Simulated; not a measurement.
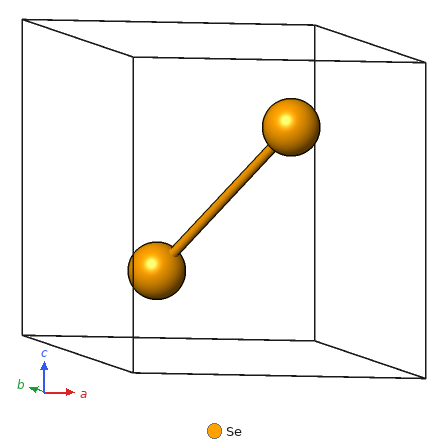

System: Se, space group P6_3/mmc (No. 194). The picture shows the conventional cell.

Starting cell:
```yaml
crystal:
  lattice:
    - [3.53166, 0.00000, 0.00000]
    - [-1.76583, 3.05851, 0.00000]
    - [0.00000, 0.00000, 3.81366]
  atoms:
    - { symbol: Se, position: [0.33333, 0.66667, 0.25000] }
    - { symbol: Se, position: [0.66667, 0.33333, 0.75000] }
```

Calculation: plane-wave DFT, scalar-relativistic PAW made under PBE with cores redone for the functional, no dispersion; the given relaxed cell is scaled uniformly, energy at zero smearing counts from the unscaled cell, pressure at the given Fermi-Dirac smearing is positive in compression. Level: LDA, no spin polarisation.

- wave cutoff: 420 eV
- smearing width: 0.1 eV
- k mesh: 12×12×9

V(given) is 20.60 Å³/atom.

Describe the result: the energy change per atom and pressure against V/V(given). The V/V(given) takes the values 0.88, 0.92, 0.96, 1.00, 1.04, 1.08, 1.12.

A third-order Birch–Murnaghan fit gives V0 = 20.54 Å³/atom, B0 = 83 GPa and B′ = 4.3. The energy change per atom is 91.41 meV at V/V(given) 0.88 and 65.74 meV at 1.12; the lowest computed point is at V/V(given) 1.00 (0.00 meV). The pressure falls from 13.68 GPa at V/V(given) 0.88 to −7.43 GPa at 1.12, and changes sign near 1.00.

| V/V(given) | energy change per atom (meV) | pressure (GPa) |
| --- | --- | --- |
| 0.88 | 91.41 | 13.68 |
| 0.92 | 36.67 | 8.04 |
| 0.96 | 7.88 | 3.50 |
| 1.00 | 0.00 | −0.16 |
| 1.04 | 9.08 | −3.13 |
| 1.08 | 31.88 | −5.51 |
| 1.12 | 65.74 | −7.43 |

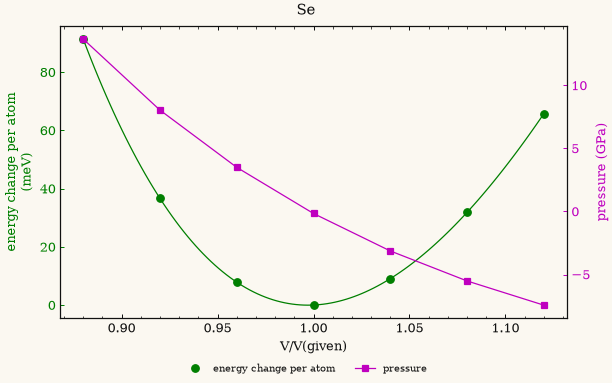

Run times: 7 timed runs behind this (inputs of 2 atoms) needed 1.7 to 2.6 s of wall time each (median 2 s), on 2 threads of Arm Neoverse V1. The hosts were shared, and the program was a development build.
